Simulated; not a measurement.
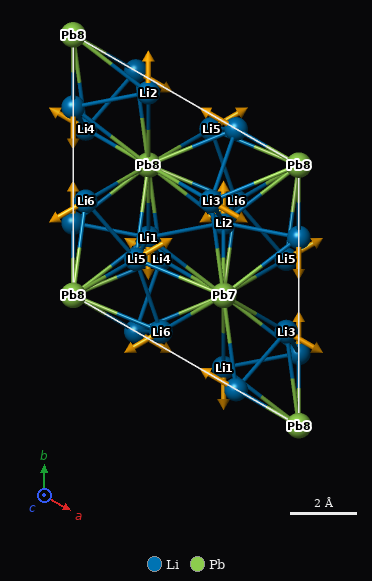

One vibrational mode of a crystal of Li₃Pb (a generated structure) at the zone centre. The orange arrows give the relative displacements of the atoms. Style: ball-and-stick. Shown: the conventional cell (3 times the calculation's cell), along the c axis. Lengths and directions refer to the drawn axes.

Computed with an electronic-structure code, DFT PBE, scalar-relativistic, plane waves, PAW. Set-up: plane-wave cutoff 420 eV; k-point mesh 6 × 6 × 6; occupations fermi dirac; smearing width 0.15 eV; no spin polarisation.

The frequencies depend somewhat on the k-mesh and the smearing.

Q: Give the symmetry, activity and frequency of this mode.

A: This is the A₁g mode at 5.73 THz, optical level 6 of 14, counted from below, Raman-active by symmetry. The Pb atoms stay at rest; atoms of one kind move against one another, with no net shift of their sublattice.

Time and hardware: the PBE phonon run behind this took 77 s of wall time on 4 threads of Arm Neoverse V1, with a peak memory of 2.1 GiB. The host was shared, so the time is rough. The program was a development build.
